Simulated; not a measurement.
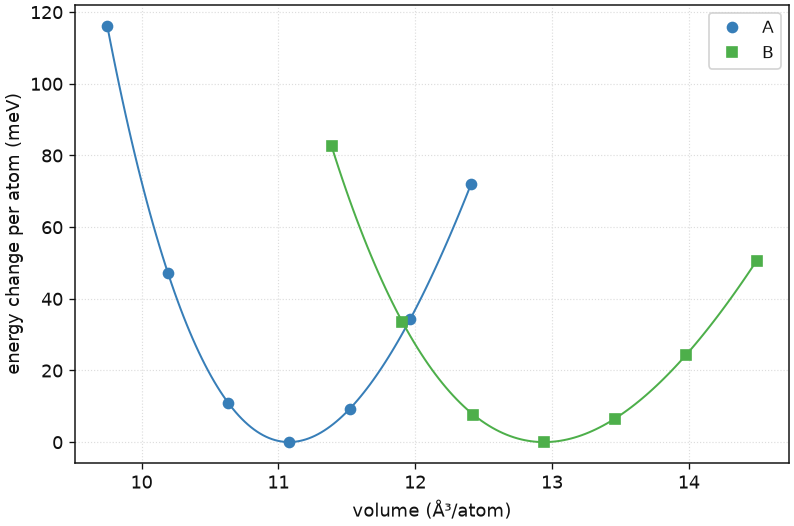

The figure compares two calculations of the energy against volume, each curve from its own zero. The first is for Cu, space group P6/mmm (No. 191).

The cell holds 3 atoms.

Method: plane-wave DFT, scalar-relativistic PAW made under PBE with cores redone for the functional, no dispersion; the given relaxed cell is scaled uniformly, energy at zero smearing counts from the unscaled cell, pressure at the given Fermi-Dirac smearing is positive in compression. Level: BLYP, no spin polarisation.

wave cutoff 420 eV; smearing width 0.1 eV; k mesh 10×10×14.

In the second, the level changes from BLYP to LDA, each curve being scaled from that level's own relaxed cell. The second calculation uses k mesh 10×10×15.

Q: Which of A and B is the second calculation, and what did the change do?

A: A. The equilibrium volume falls from 12.94 to 11.08 Å³/atom (−14 %) and the bulk modulus rises from 109 to 181 GPa (+66 %). As usual, the local density approximation binds more tightly than this gradient-corrected functional.

V0 and the bulk modulus come from third-order Birch–Murnaghan fits.

Cost: 14 timed runs behind this (inputs of 3 atoms) needed 2.3 to 5.7 s of wall time each (median 3.4 s), on 2 threads of Arm Neoverse V1 or Arm Neoverse V2. The hosts were shared with other jobs. The program was a development build.
